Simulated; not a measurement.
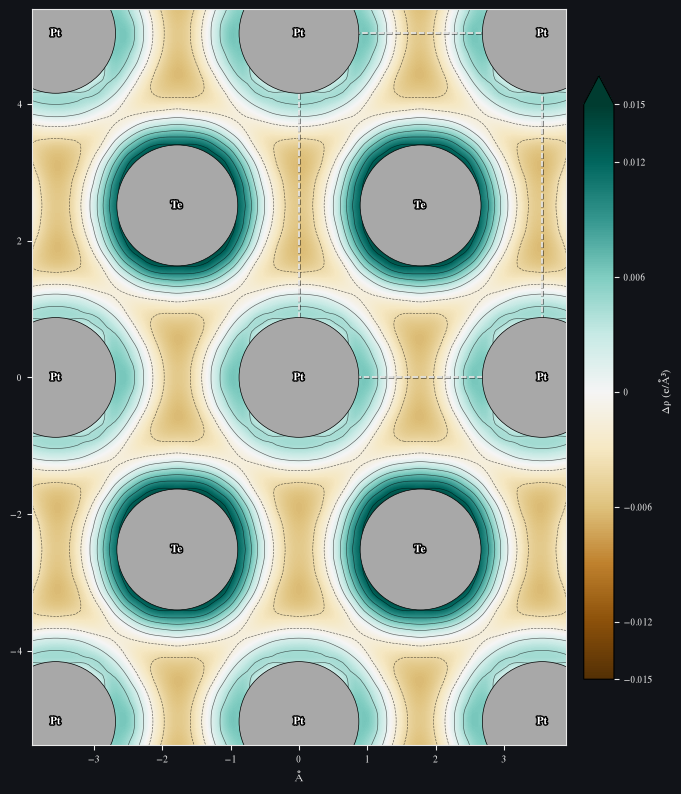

TePt. Difference of the valence pseudo-densities of two functionals at the same geometry, on the (110) plane of the calculation cell: one of B3LYP and PBEsol0 less the other.

Space group Pm-3m; a generated structure, not necessarily the stable one; built by placing these elements on a known structure type.

Both computed with an electronic-structure code (plane waves, PAW), on the same k-point mesh. Grey discs cover the atomic cores.

Which was subtracted from which, and what does the map show?

It is B3LYP less PBEsol0. Against PBEsol0, B3LYP gives more density around Pt (+0.005 e/Å³ on average at 1.0 Å from the nucleus), more density around Te (+0.009 e/Å³ on average at 1.0 Å from the nucleus) and less density in the space between the atoms (−0.004 e/Å³ on average).

Timing: of two timed runs behind this (inputs of 2 atoms), the shorter needed 8.6 s of wall time and the longer 9.4 s, on one NVIDIA H100 GPU, with 2 threads of AMD EPYC 7R13 (Zen 3). The hosts were shared, so the times are rough. The program was a development build.
